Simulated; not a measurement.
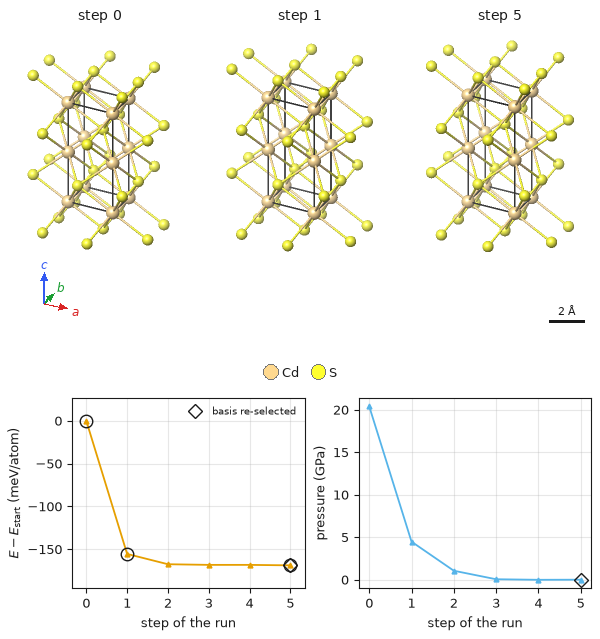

Frames of a relaxation of a crystal of CdS (built on the NiAs type), marked on the history of the run. A ball-and-stick model of the cell of the calculation, seen slightly off an axis.

These are results of DFT, PBEsol, plane waves, PAW, not measurements.

Input
```yaml
crystal:
  lattice:
    - [3.63581613, 0.0, 0.0]
    - [-1.817908065, 3.1487091321, 0.0]
    - [0.0, 0.0, 5.9263802919]
  atoms:
    - { symbol: Cd, position: [0.0, 0.0, 0.0] }
    - { symbol: Cd, position: [0.0, 0.0, 0.5] }
    - { symbol: S, position: [0.3333333333, 0.6666666667, 0.25] }
    - { symbol: S, position: [0.6666666667, 0.3333333333, 0.75] }
kpoints:
  mp_grid: { grid: [6, 6, 4] }
hamiltonian:
  xc: pbesol
scf:
  occupations: { method: fermi_dirac, width: 0.03 }
relax:
  f_tol: 0.01
  cell: {}
  max_steps: 120
output:
  write_density: true
  write_potential: true
  elf: true
  volumetric_format: npy
```

Launched with:
```bash
dft run input.yaml --threads 2 --pin off --max-ram 2211MiB --backend cpu --events-out ev --progress --plain --runs-dir out
```

Q: Describe the path.

A: The atoms keep their places relative to the cell (all moves are under 0.005 Å). The volume changes by +17.9 %, with a = b 3.636 → 3.810 Å (+4.8 %), c 5.926 → 6.362 Å (+7.4 %). Among the contacts that change: Cd1–S3 2.569 → 2.714 Å. The space group stays P6_3/mmc (No. 194). After 4 accepted moves (5 points after the start) the energy has fallen by 169 meV per atom. All forces vanish by symmetry, so only the cell relaxes. The pressure goes from 20.41 to 0.01 GPa. The SCF was repeated once at an unchanged geometry on a basis and grid sized afresh for the cell, which shifted the energy by 0.5 meV per atom at most. Energy changes below include the shifts from bases selected anew. From step 0 to 1: volume +12.4 %, energy −155 meV per atom. From step 1 to 5: volume +4.8 %, energy −13.3 meV per atom.

Run time: the PBEsol relaxation behind this (4 atoms in its input) took 7.1 s (wall time) on 2 threads of Arm Neoverse V2, with a peak memory of 0.37 GiB. The host was shared with other jobs. The program was a development build.
